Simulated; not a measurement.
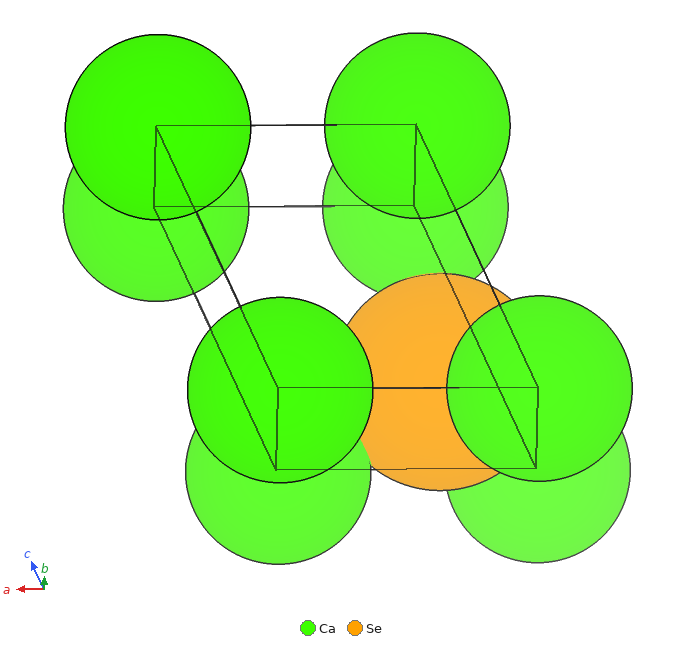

Space-filling drawing of the structure, looking from a general direction. The simulation cell is outlined; an atom on or near a face, edge or corner is repeated at each equivalent position.

Input used:
```yaml
crystal:
  lattice:
    - [-0.0913904435, 3.1881709252, 3.1881709252]
    - [3.1881709252, -0.0913904435, 3.1881709252]
    - [3.1881709252, 3.1881709252, -0.0913904435]
  atoms:
    - { symbol: Ca, position: [-0.00347376, -0.00347376, -0.00347376] }
    - { symbol: Se, position: [0.25347376, 0.25347376, 0.25347376] }
kpoints:
  mp_grid: { grid: [6, 6, 6] }
  band_path:
    path:
      - [0.0, 0.0, 0.0]
      - [-0.5, -0.5, 0.0]
      - [-0.375, -0.375, 0.25]
      - [-0.375, 0.0, 0.375]
      - [0.0, 0.0, 0.5]
      - [-0.5, -0.25, 0.25]
      - [-0.2625, 0.0, 0.2625]
    npoints: 1
hamiltonian:
  xc: r2scan
scf:
  occupations: { method: fixed }
  n_extra_bands: 4
output:
  forces: true
  stress: true
  eigenvalues: true
```
Run as:
```sh
dft run input.yaml --threads 4 --pin off --max-ram 3686MiB --backend cpu --events-out ev --progress --plain --runs-dir out
```

The calculation used an electronic-structure code, DFT, r2SCAN, plane waves, PAW, with 500 eV cutoff, Brillouin-zone sampling on a 6×6×6 mesh, no spin polarisation.

Question: What is the electronic character?

Answer: An insulator at this level, with a gap of 3.77 eV, indirect; the smallest direct gap is 3.81 eV.

Question: Give the pressure and its sign.

Answer: The computed pressure is 1.6 GPa (compressed: it would expand).

It goes back to a structure type filled with these elements by a generator (whether the compound takes this form wasn't checked). The cell was then strained or its atoms displaced on purpose. It was run through an electronic-structure code as a DFT input.

Time and hardware: the r2SCAN single point behind this (2 atoms in its input) took 1.7 s on 4 threads (processor not recorded). The program was a development build.
